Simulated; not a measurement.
Structure (in its standard cell), the input geometry of an electronic-structure calculation (not necessarily at equilibrium):

```cif
data_structure
_symmetry_space_group_name_H-M 'Fm-3m'
_symmetry_Int_Tables_number 225
_cell_length_a 5.8570
_cell_length_b 5.8570
_cell_length_c 5.8570
_cell_angle_alpha 90.000
_cell_angle_beta 90.000
_cell_angle_gamma 90.000
_cell_volume 200.92
loop_
_atom_site_label
_atom_site_type_symbol
_atom_site_symmetry_multiplicity
_atom_site_Wyckoff_symbol
_atom_site_fract_x
_atom_site_fract_y
_atom_site_fract_z
_atom_site_occupancy
Th1 Th 4 b 0.50000 0.00000 0.00000 1
P1 P 4 a 0.00000 0.00000 0.00000 1
```

Q: What does the kinematic electron diffraction pattern along [001] look like at 200 kV (B = 0.3 Å²)?

A: The spots form a square net with both shortest vectors at d = 2.93 Å, 90.0° apart. They are 2 0 0 and 0 2 0. The pattern has symmetry 4mm. The lattice centring (F) removes all reflections that break h + k = 2n, h + l = 2n.

Strongest reflections with d > 0.90 Å, one of each family (|F|² from tabulated Gaussian fits of the electron scattering factors, times a small damping for the curvature of the Ewald sphere):

| hkl | d (Å) | I (strongest = 100) |
| --- | --- | --- |
| 2 0 0 | 2.928 | 100 |
| 2 2 0 | 2.071 | 52 |
| 4 0 0 | 1.464 | 24 |
| 4 2 0 | 1.310 | 18 |
| 4 4 0 | 1.035 | 9 |
| 6 0 0 | 0.976 | 8 |

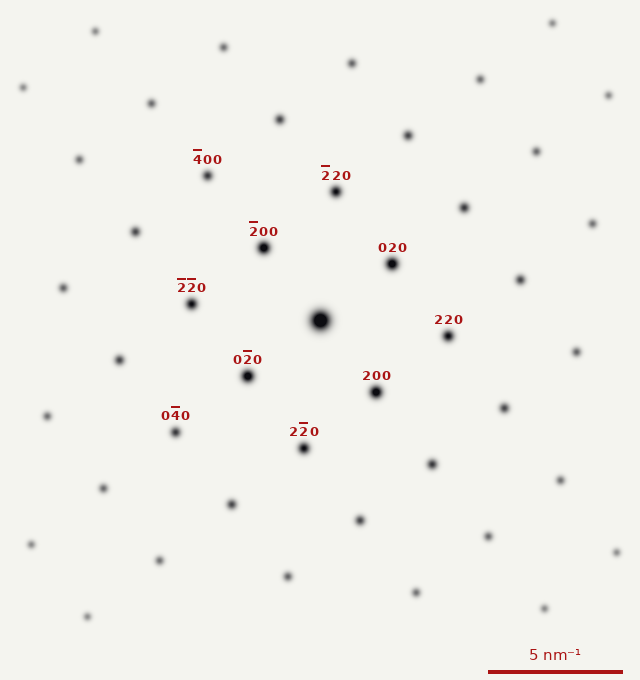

Calculated pattern, seen from the source side with [001] pointing towards the source.

The PBE single point behind this (2 atoms in its input) took 11 s of wall time on 2 threads (processor not recorded). The program was a development build.
